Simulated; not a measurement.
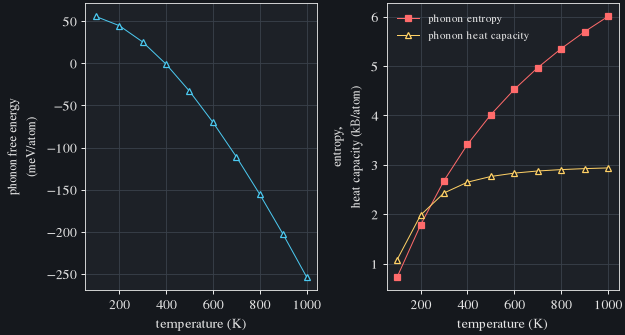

The picture above shows the phonon free energy, phonon entropy and phonon heat capacity against temperature for YN, space group F-43m (No. 216) (cell built by us, not taken from a database).

Cell as given: a = 3.696 Å, b = 3.696 Å, c = 3.696 Å, α = 60.00°, β = 60.00°, γ = 60.00°; 2 atoms.

Calculation: plane-wave density functional theory, PAW datasets, Gaussian smearing 0.05 eV: harmonic lattice thermodynamics at fixed volume from displacements in the supercell given; kB is Boltzmann's constant. Level: PBEsol, no spin polarisation.

- PAW set: soft_2
- wave cutoff: 420 eV
- symmetry use: detected
- k mesh of unit cell: 9×9×9
- supercell: (3, 3, 3)

Q: Read off the course of the phonon free energy.

A: It falls from 56 meV/atom at temperature 100 K to −254 meV/atom at 1000 K.

Q: What does the phonon entropy do across the range?

A: It rises from 0.727 kB/atom at temperature 100 K to 6.007 kB/atom at 1000 K.

The computed values:

```csv
temperature (K),phonon free energy (meV/atom),phonon entropy (kB/atom),phonon heat capacity (kB/atom)
100,56,0.727,1.080
200,45,1.782,1.980
300,25,2.681,2.430
400,-1,3.414,2.648
500,-33,4.018,2.764
600,-70,4.529,2.832
700,-111,4.969,2.875
800,-156,5.355,2.903
900,-203,5.698,2.923
1000,-254,6.007,2.937
```

Cost: the PBEsol phonon run behind this took 3.2 min (wall time) on 4 threads of Arm Neoverse V1, with a peak memory of 5.1 GiB. Command: `dft run input.yaml --threads 4 --pin off --max-ram 8192MiB --backend cpu --events-out ev --progress --plain --runs-dir out`. The host was shared, so the time is rough. The program was a development build.
